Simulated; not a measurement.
# Run report: CsI, single-point calculation

CsI (2 atoms in the cell), computed with DFT PBE, scalar-relativistic, plane waves, PAW, no spin polarisation.

It belongs to a series of runs on one base structure; here: atom 2 (I) moved 0.05 A along x. Figures and captions count atoms from 1; the log counts them from 0 in places.

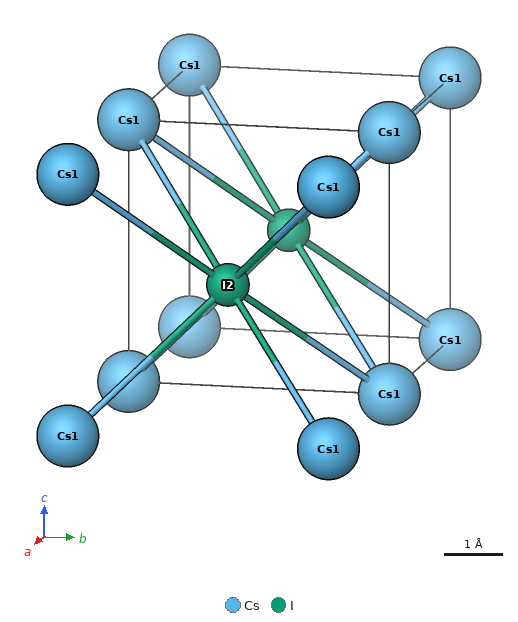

The input geometry (ball-and-stick view of the cell of the calculation, repeated 2 × 1 × 1, seen slightly off an axis; atoms are numbered from 1 in the order of the input).

**Key numbers**

```json
{"quantity": "outcome", "value": "converged"}
{"quantity": "space group (tolerance 0.01 Å)", "value": "P4mm (99)"}
{"quantity": "electrons treated", "value": "26"}
{"quantity": "free energy", "value": "−13186.7526 eV"}
{"quantity": "Fermi energy", "value": "5.264 eV"}
{"quantity": "gap on the k-point mesh", "value": "3.69 eV"}
{"quantity": "pressure", "value": "0.01 GPa"}
{"quantity": "largest force (length of the vector)", "value": "0.026 eV/Å"}
{"quantity": "hardware", "value": "2 threads of Arm Neoverse V2, 24 GiB of memory available, shared host"}
{"quantity": "wall time", "value": "7.7 s (CPU time 15 s)"}
{"quantity": "peak memory", "value": "0.45 GiB"}
```

**Input file**
```yaml
crystal:
  lattice:
    - [4.6654673611, 0.0, 0.0]
    - [0.0, 4.6654673611, 0.0]
    - [0.0, 0.0, 4.6654673611]
  atoms:
    - { symbol: Cs, position: [0.0, 0.0, 0.0] }
    - { symbol: I, position: [0.5107170399, 0.5, 0.5] }
basis:
  ecutwfc: 420
  ecutrho_ratio: 4
kpoints:
  mp_grid: { grid: [8, 8, 8] }
hamiltonian:
  xc: pbe
scf:
  occupations: { method: gaussian, width: 0.05 }
output:
  forces: true
  stress: true
  eigenvalues: true
  write_density: true
  write_potential: true
  elf: true
  volumetric_format: npy
```

Launch command:
```bash
dft run input.yaml --threads 2 --pin off --max-ram 2662MiB --backend cpu --events-out ev --progress --plain --runs-dir out
```

**What the program printed**
```
Engine: dft, aarch64-unknown-linux-gnu
Pseudopotentials: kind: paw
Pseudopotential: Cs, paw, valence charge 9, recommended cutoff 420 eV (normal), Cs.paw
Pseudopotential: I, paw, valence charge 17, recommended cutoff 420 eV (normal), I.paw
Functional definition: PBE
  parameter kappa = 0.804
  parameter beta = 0.06672455060314922
  exchange = pbe_x(kappa = kappa, mu = beta*pi^2/3)
  correlation = pbe_c(beta = beta)
Crystal: 2 atoms, lattice volume = 101.551 Å³
Basis set: ecut = 420 eV, 1935 PW (Γ), exchange–correlation on 64×64×64 points (8 copies of the dense FFT grid, shifted against one another)
Bands: 17, of which v1, the nominal top of the filled ones, is band 13 counted from 1 (12 counted from 0)
Symmetry: 8 space group operations
Space group: P4mm (ITA 99), of the structure as read, at distance tolerance 4.7e-5 Å
k-points: 75 of 512 (time reversal used)
Non-local potential: Cs, projectors of the file, l = 0: 3, l = 1: 2, l = 2: 2, l = 3: 2
Non-local potential: I, projectors of the file, l = 0: 2, l = 1: 2, l = 2: 2, l = 3: 2
PAW form: soft (Blöchl's): semilocal exchange-correlation on the pseudo side does not see the compensation charge
PAW one-centre angular grid: Cs, 194 points (default); XC on 64 Gauss nodes
PAW one-centre angular grid: I, 590 points (default); XC on 64 Gauss nodes
Initial density: superposition of atomic densities (neutral atoms: chi_scale 0, normalization atom), corrected by the library's trained network
Initial wavefunctions: pseudopotential atomic-orbital guess
Functional: x = pbe(κ = 0.804, μ = 0.2195149727645171), c = pbe(β = 0.06672455060314922)
SCF iter   1: F=—  HF=-13186.751410 eV  |F-HF|=—  |Δ(HF+E_count)|=         —  Δρ=3.26e-4  dr2=6.52e-5  ethr=1.77e-3  ⟨swp⟩=8.8  Hψ=7518  notcnv=0
preconditioner: auto → Resta (q_TF=auto, 2.174 Å⁻¹)  ε∞=2.6  [insulator: Δε(μ)=3.702 eV  Ē_g=10.758 eV  σ=0.050 eV  W_gap=1.00  n_scr=18 (ndim 8)  ℏωp=13.8 eV  f_vac=0.035  D(μ)=0.00/eV (n_scr^D=0)  ε∞_Penn≈2.6]
SCF iter   2: F=—  HF=-13186.752330 eV  |F-HF|=—  |Δ(HF+E_count)|=   9.20e-4  Δρ=2.11e-4  dr2=4.36e-5  ethr=2.51e-7  ⟨swp⟩=3.2  Hψ=3495  notcnv=0
SCF iter   3: F=—  HF=-13186.752521 eV  |F-HF|=—  |Δ(HF+E_count)|=   1.91e-4  Δρ=9.67e-5  dr2=1.05e-5  ethr=1.68e-7  ⟨swp⟩=2.0  Hψ=1800  notcnv=0
SCF iter   4: F=—  HF=-13186.752568 eV  |F-HF|=—  |Δ(HF+E_count)|=   4.79e-5  Δρ=1.62e-5  dr2=2.44e-7  ethr=4.05e-8  ⟨swp⟩=2.0  Hψ=1800  notcnv=0
iter 5 did not close the SCF: its close was put off for the readings that it lacked (scf_convergence_deferred on its scf_iter line)
SCF iter   5: F=-13186.752569 eV  HF=-13186.752569 eV  |F-HF|=1.61e-8  |Δ(HF+E_count)|=   1.91e-7  Δρ=4.70e-6  dr2=2.54e-8  ethr=9.40e-10  ⟨swp⟩=2.0  Hψ=2250  notcnv=0
SCF iter   6: F=-13186.752569 eV  HF=-13186.752569 eV  |F-HF|=1.27e-9  |Δ(HF+E_count)|=   2.13e-8  Δρ=1.00e-6  dr2=1.54e-9  ethr=9.78e-11  ⟨swp⟩=7.2  Hψ=8900  notcnv=0
SCF 1 converged in 6 iterations: F = -13186.752569 eV  dr2 = 1.54e-9
  greatest PAW one-centre occupation: 0.999 electrons in one spin orbital (limit 2), on the I atom at site 1 (counted from 0), in its partial waves of l = 2
```

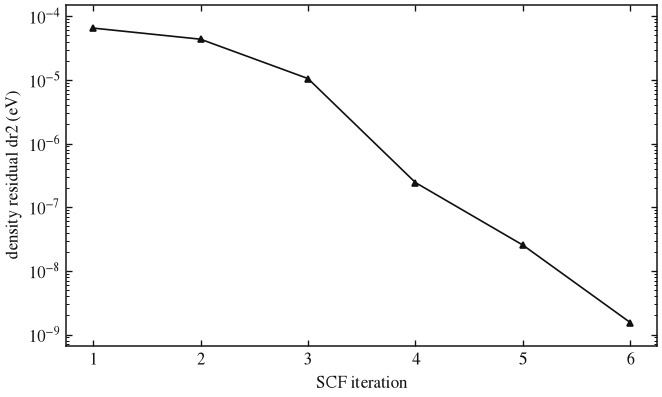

Convergence of the self-consistent field: density residual dr2 against the SCF iteration. The residual falls at every step.

```
SCF converged after 6 iterations
Free energy (F): -13186.752569 eV
Harris-Foulkes:  -13186.752569 eV  (|F-HF|=1.27e-9)
Internal energy: -13186.752569 eV  (E = F + TS)
E sigma→0 (E₀):  -13186.752569 eV
Fermi energy:    5.264248 eV
--- Per-component energies (eV) ---
  E_band       = -448.599542
  E_kinetic    = 331.085354
  E_local      = -2519.841136  (includes V_loc(G=0)·N_el)
  E_nonlocal   = -60.109159
  E_hartree    = 1247.191818
  E_xc         = -302.706038
  E_vxc        = -255.466425  (∫ρ·V_xc dr)
  E_paw        = -9883.725520  (= ΣΔE_a)
  E_vpaw       = -438.652654  (= ΣTr[D̂ρ^β])
  E_aug_tail   = -0.000011  (compensation charges beyond the density's cutoff)
  E_ewald      = -1998.647877
  E_smearing   = -0.000000  (= −TS)
  E_closure    = 0.000000  (closes the sum)
  Σ components = -13186.752569   (vs F -13186.752569, Δ=0.00e0)
--- Forces (eV/Å), atoms counted from 1 ---
  atom   1  Cs     0.02599023     0.00000000     0.00000000
  atom   2  I     -0.02599237    -0.00000000     0.00000000
  max |Σ_I F_I| component: 2.14e-6 eV/Å
--- Stress (GPa, compression-positive) ---
        0.010742      -0.000000       0.000000
       -0.000000       0.012821       0.000000
        0.000000       0.000000       0.012821
  P = ⅓ Tr σ = 0.0121 GPa (0.121 kbar)
--- Band table (eV; the first three rows and the last of 75) ---
  k-point 0: bands = ["-39.4237", "-39.4236", "-39.4236", "-39.4225", "-39.4225", "-17.0382", "-7.1393", "-3.7500", "-3.7500", "-3.7498", "3.3251", "3.3259", "3.3259", "7.1087", "7.7003", "7.7046", "11.0587"]
  k-point 1: bands = ["-39.4237", "-39.4237", "-39.4237", "-39.4225", "-39.4225", "-17.0355", "-7.1390", "-3.7716", "-3.7429", "-3.7426", "3.0704", "3.3099", "3.3102", "7.4405", "7.7909", "8.0060", "10.9988"]
  k-point 2: bands = ["-39.4237", "-39.4237", "-39.4237", "-39.4225", "-39.4224", "-17.0290", "-7.1392", "-3.8196", "-3.7257", "-3.7256", "2.5708", "3.2713", "3.2719", "8.0433", "8.1923", "8.7914", "10.9394"]
  k-point 74: bands = ["-39.4237", "-39.4237", "-39.4237", "-39.4223", "-39.4223", "-16.9871", "-6.9109", "-3.9603", "-3.9603", "-3.9603", "2.2693", "2.2696", "2.2696", "10.3945", "10.3945", "10.4072", "11.0017"]
```

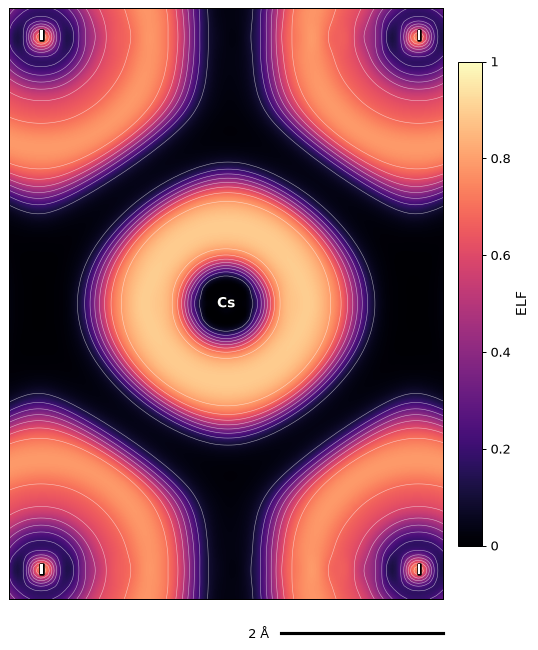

Electron localisation function on the (11̄0) plane of the conventional cell. Atoms in the plane: Cs and I. Cs–I (4.01 Å): the ELF peaks at about 0.80 in the valence shell of I, 1.4 Å from its nucleus, and drops to about 0.05 between the two atoms (ionic bonding with no shared pair). Cs–I (4.07 Å): the ELF peaks at about 0.80 in the valence shell of I, 1.4 Å from its nucleus, and drops to about 0.05 between the two atoms, as expected for two separate closed shells. The strong features right at Cs lie inside the PAW spheres (semicore, d or f shells) and say nothing about bonding. The plotted fields are those of the smooth pseudo-waves, so they aren't physical inside the PAW spheres.

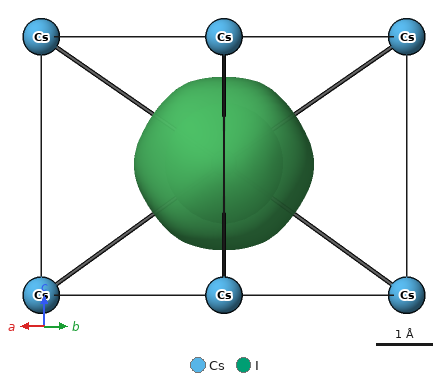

Isosurface of the ELF at 0.7 (green), seen along [110]. Core shells and regions of very low density are left out. Sticks mark near contacts. The outline is the cell set on symmetry axes. Values along some short contacts: Cs–I (4.01 Å): the ELF peaks at about 0.80 in the valence shell of I, 1.4 Å from its nucleus, and drops to about 0.05 between the two atoms, as expected for two separate closed shells.
